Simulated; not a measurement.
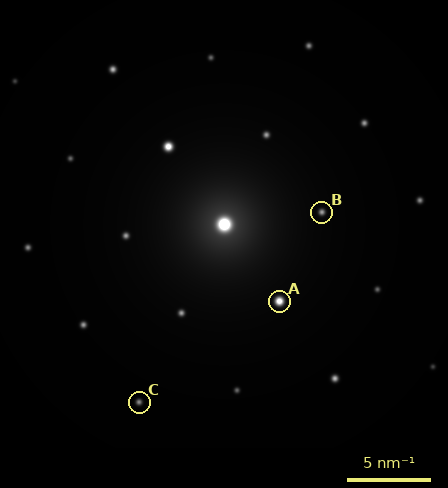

Simulated selected-area electron diffraction pattern (300 kV, kinematic approximation, thin crystal, B = 0.3 Å² for all atoms). The zone axis points towards the electron source and the pattern is seen from the source side.

The sample is SmCuO2, space group R-3m (No. 166), a = 3.488 Å, c = 18.994 Å (hexagonal axes). Structure: the input geometry of an electronic-structure calculation (not necessarily at equilibrium).

Spot A is indexed -2 1 0 and spot B -1 -1 3.

Index the other marked spot.

Answer. C = 2A − 2B = -2 4 -6 (d = 0.841 Å).

Give [uvw].

Answer. The cross product of A and B is parallel to [121]; every spot obeys hu + kv + lw = 0.

What are the spacings of A and B and the angle between them?

Answer. d(A) = 1.744 Å, d(B) = 1.681 Å, and the angle is 61.2°.

A run of the PBE+U single point behind this (4 atoms in its input) took 18 s on 2 threads of Arm Neoverse N1, with a peak memory of 0.68 GiB. The host was shared, and the program was a development build.
